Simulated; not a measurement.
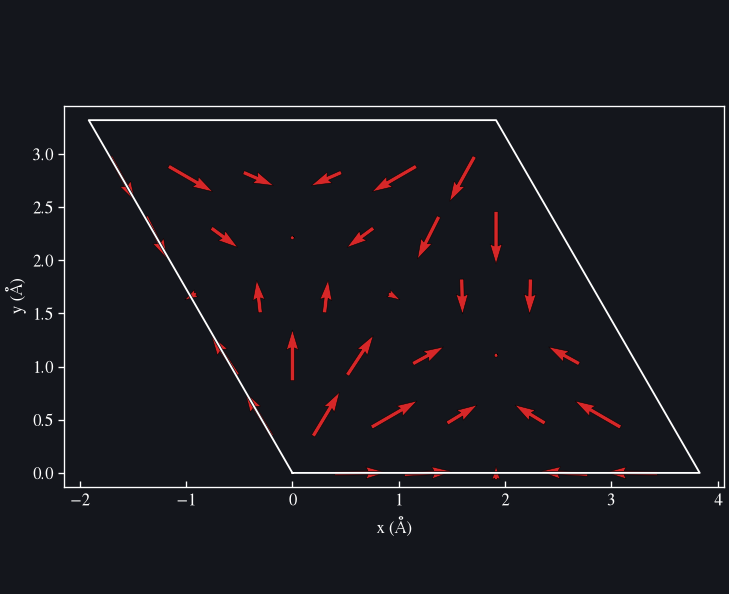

CO on a two-dimensional sheet of Te₂Pt of the 1H type (12 atoms of substrate and one adsorbate in a 2 × 2 cell). 
- CO (O end down) is moved over the surface cell at a fixed height above a rigid substrate; the origin of the map has the adsorbate above Te5; the height is held at 3.10 Å.
- Places are given modulo a cell vector. The map is drawn in real space over the plane of the surface.
- Grid: 6 × 6 points; 10 points were computed and 26 follow by symmetry.
- Places are given in fractions of the 1 × 1 surface cell.
- At a fixed height the lowest place need not be the adsorption site.
- The calculation used an electronic-structure code, DFT PBE+D3(BJ), scalar-relativistic, plane waves, PAW. Settings: cutoff 420 eV, k-mesh 6×6×1, gaussian smearing 0.1 eV, no spin polarisation.

The picture shows arrows along the force (downhill), their lengths compressed, the outline of one cell of the plane.

> The arrows alone are given. Where are the wells?

The arrows converge at a threefold hollow over a second-layer Pt atom, (4/6, 2/6) of the cell vectors; a threefold hollow, (2/6, 4/6) of the cell vectors (7 meV up) (read from the interpolated surface).

The energy map of the same scan:

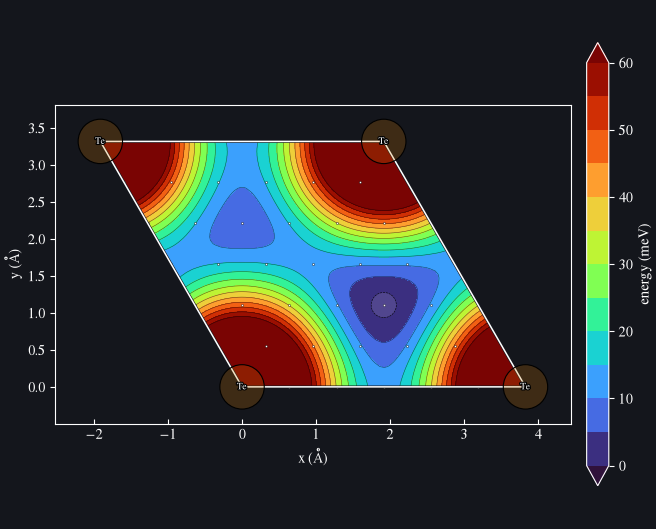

Energies are in meV, from the lowest grid point; between grid points the surface is interpolated.

PAW datasets: the set soft_1.

Time and hardware: the run behind this (14 atoms in its input) took 6.3 min (wall time) on 2 threads of AMD EPYC 9R45 (Zen 5). Launch command: `dft run input.yaml --threads 2 --pin off --max-ram 6144MiB --backend cpu --events-out ev --progress --plain --runs-dir out`. The host was shared, and the program was a development build.
